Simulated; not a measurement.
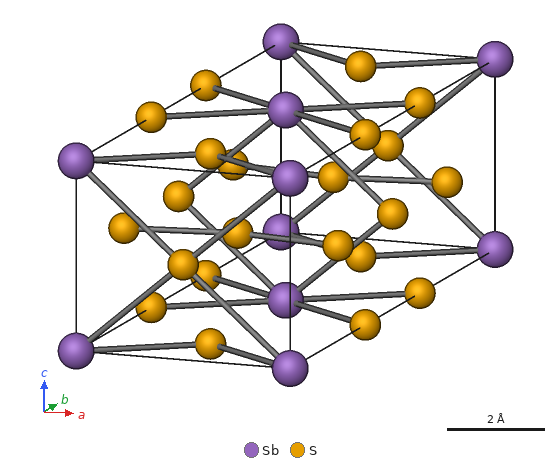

An orthographic ball-and-stick view of the structure, slightly off an axis. The frame is the conventional unit cell; atoms at its boundary are shown with their periodic copies. Cell: a = 4.73 Å, b = 12.08 Å, c = 4.03 Å, α = 90.00°, β = 90.00°, γ = 90.00°.

The model was built from a structure type filled with these elements by a generator (whether the compound takes this form wasn't checked). Earlier steps of the study, as a rule a relaxation of our own, may have changed the cell and positions, so they can lie some per cent off the listed ones. An electronic-structure calculation with the program was run on it.

> What can be read from this drawing?

The structure is one of SbS5. The structure has Cmmm (No. 65) symmetry and a base-centred orthorhombic lattice. In the cell are 2 Sb, 10 S, which makes 2 formula units. The numbers of neighbours within bonding distance are Sb 8 and S 2 to 4 (mean 2.4).

Electronic-structure method: DFT PBE, scalar-relativistic, plane waves, PAW. Parameters: a cutoff energy of 420 eV, k-points about 0.18 Å⁻¹ apart, Gaussian smearing of 0.1 eV, no spin polarisation.

> Does it come out as a metal, or with a gap?

No gap: in this calculation bands cross the Fermi level.

> What net charge does each kind of atom have (Bader)?

Sb +1.05 e; S -0.31 to -0.15 e.

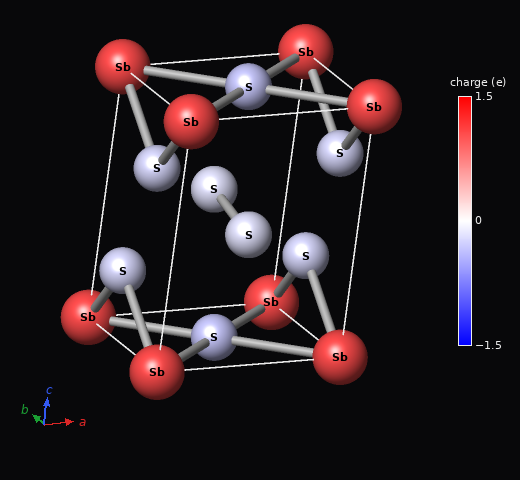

The atoms coloured by those charges. The run's cell of 6 atoms is drawn in a reduced setting, so axes and origin can differ from the first picture.

> Do the forces and the stress vanish for this geometry?

Yes. All forces vanish to within 0.01 eV/Å. The pressure is 0.0 GPa, close to zero.

Timing: the PBE single point behind this (6 atoms in its input) took 4 min (wall time) on one thread of AMD EPYC (Zen 3), with a peak memory of 0.85 GiB. Launch command: `dft run input.yaml --threads 1 --pin off --max-ram 2560MiB --backend cpu --events-out ev --progress --plain --runs-dir out`. The host was shared with other jobs. The program was a development build.
